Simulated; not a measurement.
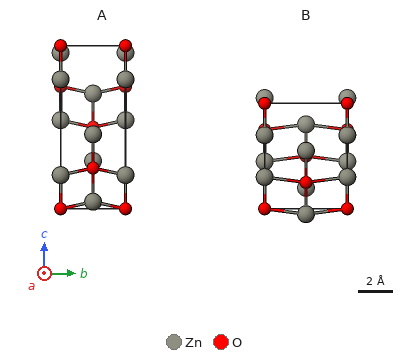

Two geometries of crystalline Zn2O (built on the anatase_141 type) (coarse preliminary run), drawn at one scale. One is the start of a relaxation, the other its converged end. The picture is a ball-and-stick view of the conventional cell (2 times the calculation's cell), seen along the a axis. Lengths and directions refer to the drawn axes.

All numbers below come from an electronic-structure code, DFT PBE, scalar-relativistic, plane waves, PAW. Settings: plane-wave cutoff 420 eV; k-point mesh 6 × 6 × 6; occupations gaussian; smearing width 0.1 eV; no spin polarisation; cell and atoms relaxed; force threshold 0.04 eV/Å; at most 70 steps.

> Which geometry has the lower energy?

Structure B is the relaxed one. Case: anti-anatase type (I4_1/amd, No. 141). The largest moves relative to the cell, 0.60 Å, are those of Zn atoms. O stays in place. The volume changes by +5.1 %, with a = b 3.901 → 4.973 Å (+27.5 %), c 9.804 → 6.336 Å (−35.4 %). Among the contacts that change: O–Zn 1.996 → 2.507 Å, O–Zn 2.026 → 1.908 Å. The space group stays I4_1/amd (No. 141). The energy falls by 548 meV per atom in 16 accepted moves (20 points after the start). Largest force component: 1.7 eV/Å at the start, 0.0029 eV/Å at the end. Pressure: 26.20 GPa at the start and 0.15 GPa at the end. The line search rejected the trial step at point 14 of the run, counted from 0. At 3 points the geometry stayed and the basis and grid were re-selected for the new cell (energy shift of 31.5 meV per atom at most each time).

Timing: the PBE cell relaxation behind this (6 atoms in its input) took 1.9 min (wall time) on one thread of Intel Xeon Platinum 8375C (Ice Lake), with a peak memory of 0.45 GiB. Launch command: `dft run input.yaml --threads 1 --pin off --max-ram 2560MiB --backend cpu --events-out ev --progress --plain --runs-dir out`. The host was shared, so the time is rough. The program was a development build.
